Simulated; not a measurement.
# Geometry relaxation of ZnCu₂GeS₄ (part 1 of 2)

The run: geometry relaxation of ZnCu₂GeS₄ (8 atoms in the cell). Method and program: DFT PBEsol, scalar-relativistic, plane waves, PAW, no spin polarisation.

The structure was built on a prototype by a generator; it need not be a known phase. Figures and captions count atoms from 1; the log counts them from 0 in places.

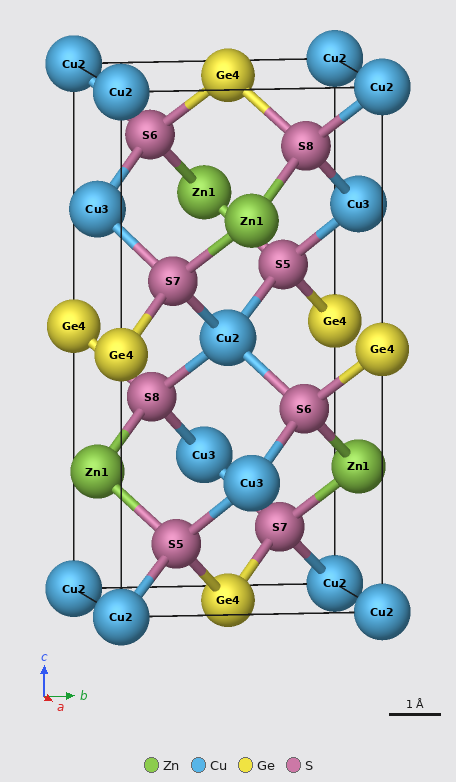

Fig. 1: The starting structure (ball-and-stick view of the cell 2 times as large as that of the calculation, set on its symmetry axes, seen slightly off an axis; atoms are numbered from 1 in the order of the input). An atom can appear more than once, as a periodic image. Near neighbours in the periodic cell (some may lie outside the picture): Zn has 4 S at 2.32 Å; Cu has 4 S at 2.26 to 2.27 Å; Ge has 4 S at 2.26 Å; S has 2 Cu at 2.26 to 2.27 Å, 1 Ge at 2.26 Å and 1 Zn at 2.32 Å.

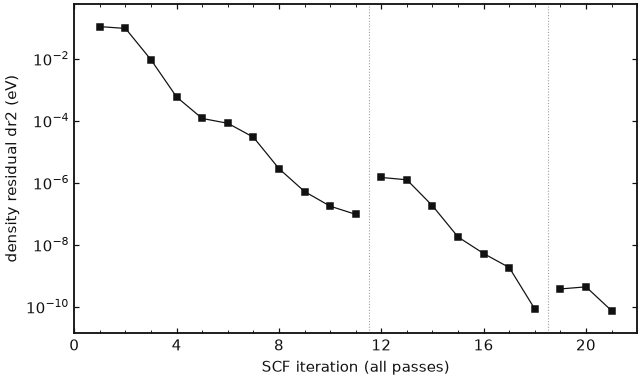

Fig. 2: Convergence of the self-consistent field: density residual dr2 against the SCF iteration. The dotted lines part the SCF passes of the relaxation: geometry steps, rejected trials and re-solves on a re-selected basis. The passes take 11, 7 and 3 iterations.

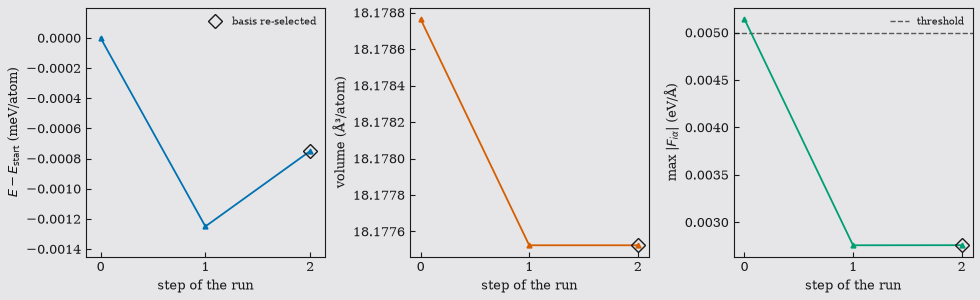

Fig. 3: Progress of the relaxation, step by step (the first geometry is step 0 here and step 1 in the log). Over 1 geometry step the energy falls by next to nothing (0.0 meV per atom). Largest force component: 0.0051 eV/Å at the start, 0.0028 eV/Å at the end. Pressure: −0.01 GPa at the start and 0.00 GPa at the end. The atoms keep their places (all moves are under 0.005 Å). The cell doesn't change. The space group stays I-4 (No. 82). A last SCF at the same geometry on a re-selected plane-wave basis shifts the energy by +0.0 meV per atom.

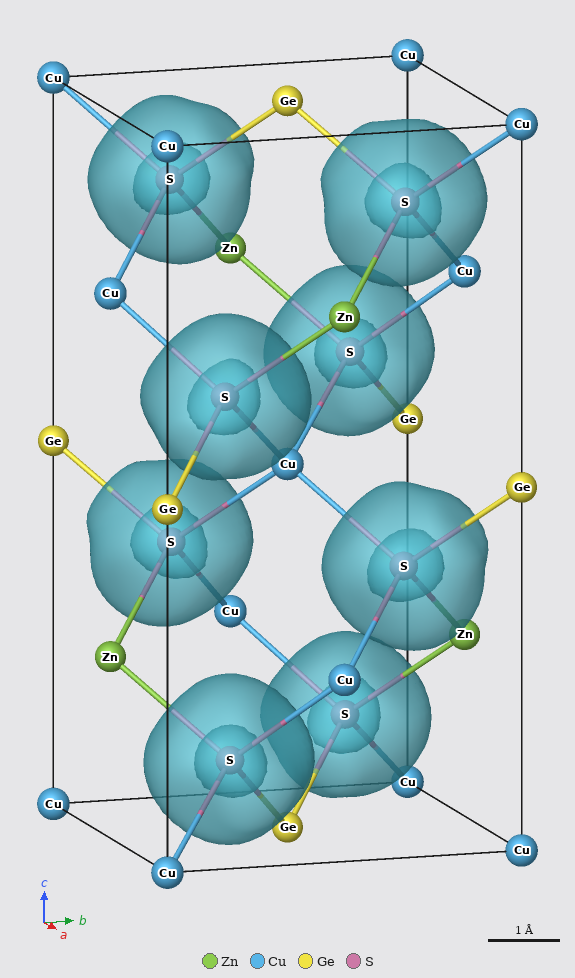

Fig. 4: Isosurface of the ELF at 0.65 (cyan), seen slightly off an axis. Core shells and regions of very low density are left out. Sticks mark near contacts. The outline is the cell set on symmetry axes. Values along the shortest contacts: Cu–S (2.26 Å): the ELF is about 0.45 at the midpoint. Ge–S (2.26 Å): the ELF is about 0.75 at the midpoint. Core electrons are frozen (PAW), so the fields are smoothed inside the atomic spheres.

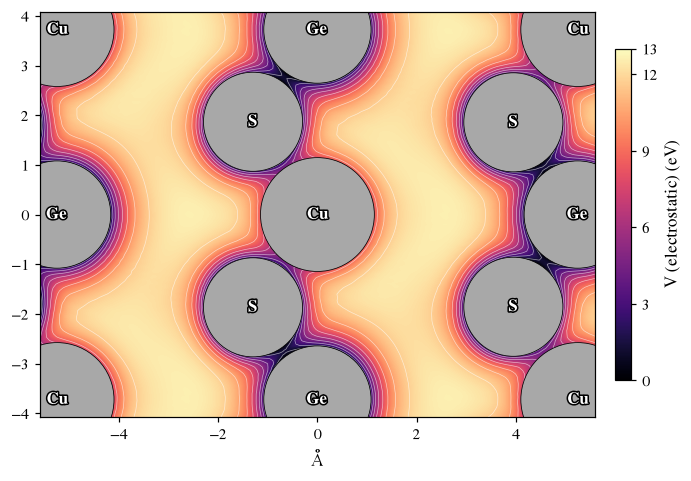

Fig. 5: Electrostatic potential energy of an electron on the (11̄0) plane of the conventional cell. Grey discs, where drawn, cover atomic cores. The section cuts through Cu, Ge and S sites. Outside the cores the potential energy rises away from the atoms and is highest about 2.2 Å from the nearest atoms; outside the discs it spans about 12 eV, and its zero is arbitrary.

The input that produced these results follows, with the program's output.

Input file
```yaml
crystal:
  lattice:
    - [-2.6336846101, 2.6336846101, 5.2416342319]
    - [2.6336846101, -2.6336846101, 5.2416342319]
    - [2.6336846101, 2.6336846101, -5.2416342319]
  atoms:
    - { symbol: Zn, position: [0.25, 0.75, 0.5] }
    - { symbol: Cu, position: [0.0, 0.0, 0.0] }
    - { symbol: Cu, position: [0.75, 0.25, 0.5] }
    - { symbol: Ge, position: [0.5, 0.5, 0.0] }
    - { symbol: S, position: [0.379437211, 0.8778678632, 1.0099327202] }
    - { symbol: S, position: [0.1221321368, 0.132064857, 0.5015693478] }
    - { symbol: S, position: [0.867935143, 0.3695044908, -0.0099327202] }
    - { symbol: S, position: [0.6304955092, 0.620562789, 0.4984306522] }
basis:
  ecutwfc: 420
kpoints:
  mp_grid: { grid: [8, 8, 8] }
hamiltonian:
  xc: pbesol
scf:
  occupations: { method: gaussian, width: 0.02 }
output:
  forces: true
  stress: true
  eigenvalues: true
  write_density: true
  write_potential: true
  elf: true
  volumetric_format: npy
relax:
  adjacent_minimum: "off"
  f_tol: 0.005
  max_steps: 80
  cell: { stress_tol: 0.05 }
```

Run as:
```bash
dft run input.yaml --threads 4 --pin off --max-ram 10240MiB --backend cpu --events-out ev --progress --plain --runs-dir out
```

Output
```
Engine: dft, aarch64-unknown-linux-gnu
Pseudopotentials: kind: paw
Pseudopotential: Zn, paw, valence charge 12, recommended cutoff 420 eV (normal), Zn.paw
Pseudopotential: Cu, paw, valence charge 19, recommended cutoff 420 eV (normal), Cu.paw
Pseudopotential: Ge, paw, valence charge 14, recommended cutoff 420 eV (normal), Ge.paw
Pseudopotential: S, paw, valence charge 6, recommended cutoff 420 eV (normal), S.paw
Functional definition: PBEsol
  exchange = pbesol_x
  correlation = pbesol_c
Crystal: 8 atoms, lattice volume = 145.430 Å³
Basis set: ecut = 420 eV, 2881 PW (Γ), exchange–correlation on 90×90×90 points (8 copies of the dense FFT grid, shifted against one another)
Bands: 53, of which v1, the nominal top of the filled ones, is band 44 counted from 1 (43 counted from 0)
Symmetry: 4 space group operations
Space group: I-4 (ITA 82), of the structure as read, at distance tolerance 5.3e-5 Å
k-points: 78 of 512 (time reversal used)
Non-local potential: Zn, projectors of the file, l = 0: 2, l = 1: 2, l = 2: 3, l = 3: 1
Non-local potential: Cu, projectors of the file, l = 0: 3, l = 1: 2, l = 2: 3, l = 3: 1
Non-local potential: Ge, projectors of the file, l = 0: 2, l = 1: 2, l = 2: 3, l = 3: 1
Non-local potential: S, projectors of the file, l = 0: 2, l = 1: 2, l = 2: 2
PAW form: soft (Blöchl's): semilocal exchange-correlation on the pseudo side does not see the compensation charge
PAW frozen core: Zn, regenerated for the run's functional, and the local potential with it (the file was generated under x = pbe(κ = 0.804, μ = 0.2195149727645171), c = pbe(β = 0.06672455060314922))
PAW frozen core: Cu, regenerated for the run's functional, and the local potential with it (the file was generated under x = pbe(κ = 0.804, μ = 0.2195149727645171), c = pbe(β = 0.06672455060314922))
PAW frozen core: Ge, regenerated for the run's functional, and the local potential with it (the file was generated under x = pbe(κ = 0.804, μ = 0.2195149727645171), c = pbe(β = 0.06672455060314922))
PAW frozen core: S, regenerated for the run's functional, and the local potential with it (the file was generated under x = pbe(κ = 0.804, μ = 0.2195149727645171), c = pbe(β = 0.06672455060314922))
PAW one-centre angular grid: Zn, 590 points (default); XC on 64 Gauss nodes
PAW one-centre angular grid: Cu, 590 points (default); XC on 64 Gauss nodes
PAW one-centre angular grid: Ge, 590 points (default); XC on 64 Gauss nodes
PAW one-centre angular grid: S, 110 points (default); XC on 64 Gauss nodes
Initial density: superposition of atomic densities (neutral atoms: chi_scale 0, normalization atom), corrected by the library's trained network
Initial wavefunctions: pseudopotential atomic-orbital guess
Functional: x = pbesol(κ = 0.804, μ = 0.12345679012345678), c = pbesol(β = 0.046)
SCF iter   1: F=—  HF=-24255.431096 eV  |F-HF|=—  |Δ(HF+E_count)|=         —  Δρ=1.03e-2  dr2=1.08e-1  ethr=1.77e-3  ⟨swp⟩=6.3  Hψ=15821  notcnv=0  defer=7
preconditioner: auto → Resta (q_TF=auto, 2.509 Å⁻¹)  ε∞=5.7  [insulator: Δε(μ)=0.525 eV  Ē_g=12.065 eV  σ=0.020 eV  W_gap=1.00  n_scr=36 (ndim 8)  ℏωp=26.1 eV  f_vac=0.028  D(μ)=0.00/eV (n_scr^D=0)  ε∞_Penn≈5.7]
SCF iter   2: F=—  HF=-24255.430711 eV  |F-HF|=—  |Δ(HF+E_count)|=   3.84e-4  Δρ=9.68e-3  dr2=9.41e-2  ethr=1.23e-4  ⟨swp⟩=2.0  Hψ=8614  notcnv=0  defer=280
SCF iter   3: F=—  HF=-24255.409919 eV  |F-HF|=—  |Δ(HF+E_count)|=   2.08e-2  Δρ=2.79e-3  dr2=9.11e-3  ethr=1.07e-4  ⟨swp⟩=2.0  Hψ=5564  notcnv=0  defer=280
SCF iter   4: F=—  HF=-24255.408333 eV  |F-HF|=—  |Δ(HF+E_count)|=   1.59e-3  Δρ=6.61e-4  dr2=5.76e-4  ethr=1.03e-5  ⟨swp⟩=2.1  Hψ=6335  notcnv=0  defer=277
SCF iter   5: F=—  HF=-24255.408229 eV  |F-HF|=—  |Δ(HF+E_count)|=   1.04e-4  Δρ=2.78e-4  dr2=1.17e-4  ethr=6.55e-7  ⟨swp⟩=2.0  Hψ=5375  notcnv=0  defer=277
SCF iter   6: F=—  HF=-24255.408272 eV  |F-HF|=—  |Δ(HF+E_count)|=   4.28e-5  Δρ=2.84e-4  dr2=8.20e-5  ethr=1.33e-7  ⟨swp⟩=2.0  Hψ=5962  notcnv=0  defer=277
SCF iter   7: F=—  HF=-24255.408289 eV  |F-HF|=—  |Δ(HF+E_count)|=   1.74e-5  Δρ=1.73e-4  dr2=2.91e-5  ethr=9.32e-8  ⟨swp⟩=2.0  Hψ=5162  notcnv=0  defer=277
SCF iter   8: F=—  HF=-24255.408287 eV  |F-HF|=—  |Δ(HF+E_count)|=   2.51e-6  Δρ=5.37e-5  dr2=2.81e-6  ethr=3.30e-8  ⟨swp⟩=2.0  Hψ=4647  notcnv=0  defer=277
SCF iter   9: F=—  HF=-24255.408288 eV  |F-HF|=—  |Δ(HF+E_count)|=   7.27e-7  Δρ=2.01e-5  dr2=5.13e-7  ethr=3.19e-9  ⟨swp⟩=2.0  Hψ=6665  notcnv=0  defer=277
SCF iter  10: F=—  HF=-24255.408288 eV  |F-HF|=—  |Δ(HF+E_count)|=   2.98e-7  Δρ=1.22e-5  dr2=1.73e-7  ethr=5.83e-10  ⟨swp⟩=2.0  Hψ=5482  notcnv=0  defer=277
SCF iter  11: F=-24255.408288 eV  HF=-24255.408288 eV  |F-HF|=1.04e-7  |Δ(HF+E_count)|=   2.79e-8  Δρ=1.01e-5  dr2=9.42e-8  ethr=1.14e-10  ⟨swp⟩=13.2  Hψ=28344  notcnv=0
SCF 1 converged in 11 iterations: F = -24255.408288 eV  dr2 = 9.42e-8
  greatest PAW one-centre occupation: 1.000 electrons in one spin orbital (limit 2), on the Cu atom at site 1 (counted from 0), in its partial waves of l = 0
relax step   1: F+E_penalty+E_count = -24255.40828791 eV  Δ(F+E_penalty+E_count) = +0.000e0 eV  max|allowed force component| = 5.142e-3 eV/Å  Δτ_max = 0.0000 Å  P = -0.009 GPa  Ω = 145.430 Å³  (11 SCF iters, dr2 threshold 1.00e-7 eV, accepted)
Crystal: 8 atoms, lattice volume = 145.420 Å³
Initial density: handed on by an earlier stage of this run
Initial wavefunctions: those handed on with the density
iter 1 solved again at ethr=1.53e-9 eV; its pass at ethr=3.10e-3 eV (dr2=1.35e-6 eV) is discarded
```

Run time: the PBEsol cell relaxation behind this (8 atoms in its input) needed 1.7 min (wall time) on 4 threads of Arm Neoverse N1, with a peak memory of 0.85 GiB. The host was shared with other jobs. The program was a development build.
